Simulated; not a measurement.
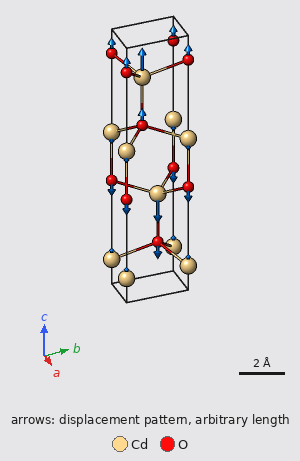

One vibrational mode of a crystal of CdO (a generated structure) at the zone centre. The blue arrows are the displacements of the atoms (eigenvector over the root of the mass), of arbitrary overall length and sign. Style: ball-and-stick. Shown: the cell of the calculation, slightly off an axis.

Theory: DFT PBE, scalar-relativistic, plane waves, PAW.

The input:
```yaml
crystal:
  lattice:
    - [3.6463693211, 0.0, 0.0]
    - [-1.8231846606, 3.1578484637, 0.0]
    - [0.0, 0.0, 11.7556535447]
  atoms:
    - { symbol: Cd, position: [0.6666666667, 0.3333333333, 0.8446679758] }
    - { symbol: Cd, position: [0.3333333333, 0.6666666667, 0.3446679758] }
    - { symbol: Cd, position: [0.0, 0.0, 0.5949498679] }
    - { symbol: Cd, position: [0.0, 0.0, 0.0949498679] }
    - { symbol: O, position: [0.6666666667, 0.3333333333, 0.6554198852] }
    - { symbol: O, position: [0.3333333333, 0.6666666667, 0.1554198852] }
    - { symbol: O, position: [0.0, 0.0, 0.404962271] }
    - { symbol: O, position: [0.0, 0.0, 0.904962271] }
basis:
  ecutwfc: 420
kpoints:
  mp_grid: { grid: [12, 12, 4] }
hamiltonian:
  xc: pbe
scf:
  occupations: { method: fermi_dirac, width: 0.15 }
output:
  eigenvalues: true
phonons:
  method: dfpt
  eigenvectors: true
  qmesh: [2, 2, 1]
  temperatures: { t_max: 1000, t_step: 100 }
  qpath:
    path:
      - [[0.0, 0.0, 0.0], [0.5, 0.0, 0.0], [0.33333333, 0.33333333, 0.0], [0.0, 0.0, 0.0], [0.0, 0.0, 0.5], [0.5, 0.0, 0.5], [0.33333333, 0.33333333, 0.5], [0.0, 0.0, 0.5]]
      - [[0.5, 0.0, 0.5], [0.5, 0.0, 0.0]]
      - [[0.33333333, 0.33333333, 0.5], [0.33333333, 0.33333333, 0.0]]
    npoints: 8
```

Run as
```bash
dft run input.yaml --threads 4 --pin off --max-ram 8192MiB --backend cpu --events-out ev --progress --plain --runs-dir out
```

The frequencies depend somewhat on the k-mesh and the smearing.

What mode is this, and where does it lie in the spectrum?

This is the B₁ mode at 117 cm⁻¹, optical level 5 of 14, counted from below, silent by symmetry (neither infrared- nor Raman-active). All motion is along c; atoms of one kind move against one another, with no net shift of any sublattice; the kinetic energy is shared as Cd 93 %, O 7 %.

The PBE phonon run behind this took 14 min (wall time) on 4 threads of Arm Neoverse V2, with a peak memory of 3.2 GiB. The host was shared with other jobs. The program was a development build.
